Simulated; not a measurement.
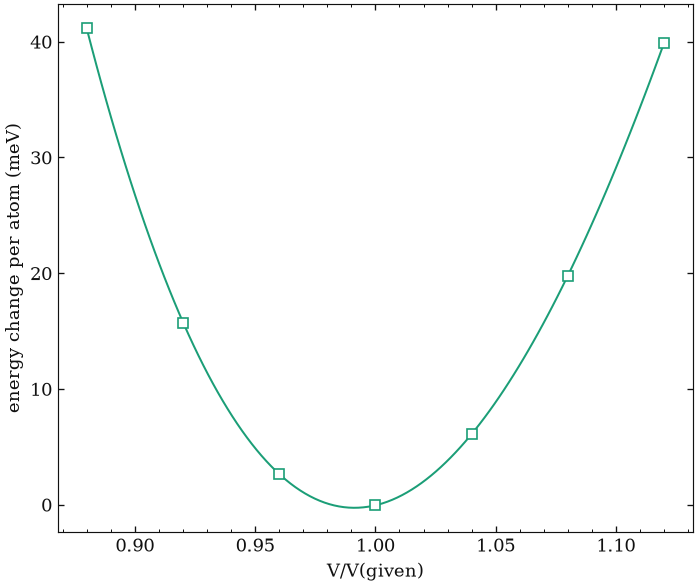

The figure shows the energy change per atom against V/V(given).

How it was computed, with an electronic-structure code: plane-wave DFT, scalar-relativistic PAW made under PBE with cores redone for the functional, no dispersion; the given relaxed cell is scaled uniformly, energy at zero smearing counts from the unscaled cell, pressure at the given Fermi-Dirac smearing is positive in compression. Level: r2SCAN, no spin polarisation.

Q: For which of these solids was it computed?
A. As, P6/mmm (No. 191), 18.9 Å³/atom
B. Sc, Pm-3m (No. 221), 26.0 Å³/atom
C. Pt, P6_3/mmc (No. 194), 15.4 Å³/atom

A: B, Sc: energy change per atom from 0.00 meV to 41.14 meV, V0 25.76 Å³/atom, B0 35 GPa. The others give: Pt, energy change per atom from 0 meV to 238 meV, V0 15.4 Å³/atom, B0 266 GPa; As, energy change per atom from 0.00 meV to 94.72 meV, V0 19.03 Å³/atom, B0 82.4 GPa.

Run times: 21 timed runs behind this (r2SCAN equation of state) needed 4.1 to 36 s of wall time each (median 14 s), on one thread of Intel Xeon Platinum 8259CL (Skylake/Cascade Lake). The hosts were shared, and the program was a development build.
